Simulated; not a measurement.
Input file:

```
crystal:
  lattice:
    - [4.2033243986, 0.0, 0.0]
    - [-2.1016621993, 3.6401857095, 0.0]
    - [0.0, 0.0, 6.8640287429]
  atoms:
    - { symbol: In, position: [0.3333333333, 0.6666666667, 0.0] }
    - { symbol: In, position: [0.6666666667, 0.3333333333, 0.5] }
    - { symbol: As, position: [0.3333333333, 0.6666666667, 0.375] }
    - { symbol: As, position: [0.6666666667, 0.3333333333, 0.875] }
kpoints:
  mp_grid: { grid: [6, 6, 4] }
hamiltonian:
  xc: pbe
scf:
  occupations: { method: fermi_dirac, width: 0.02 }
relax:
  f_tol: 0.005
  cell: {}
output:
  write_density: true
  write_potential: true
  elf: true
  volumetric_format: npy
```

Launched as:

```sh
dft run input.yaml --threads 2 --pin off --max-ram 2211MiB --backend cpu --events-out ev --progress --plain --runs-dir out
```

Below, planes, directions and counts refer to the conventional cell (a = 4.37 Å, b = 4.37 Å, c = 7.17 Å, α = 90.00°, β = 90.00°, γ = 120.00°).

The fields are those of the run's last geometry, not of the input's.

Space group P6₃mc; started from the wurtzite prototype, which need not be the ambient phase.

The calculation used DFT, PBE, plane waves, PAW.

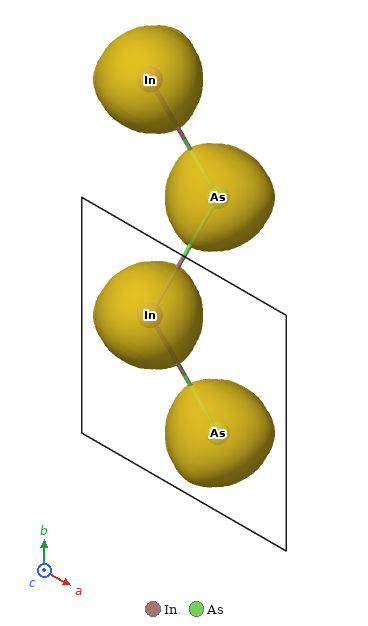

InAs. Isosurface of the valence electron density at 0.5 e/Å³ (yellow), seen along the c axis. Sticks mark near contacts.

The density is the valence pseudo-density of a PAW calculation; it isn't the true density close to the nuclei.

**What does this surface tell about the bonding?**

At this value the density breaks into separate islands; it holds about 75 % of the electrons treated as valence (semicore included). It bridges none of the near contacts. It is pinched off along the sampled In–As (2.68 Å) contacts. On the grid the lowest density along these lines, outside the cores, is 0.38 e/Å³ (In–As, 2.68 Å).

Time and hardware: the PBE relaxation behind this (4 atoms in its input) took 20 s on 2 threads of Arm Neoverse V1, with a peak memory of 0.39 GiB. The host was shared, and the program was a development build.
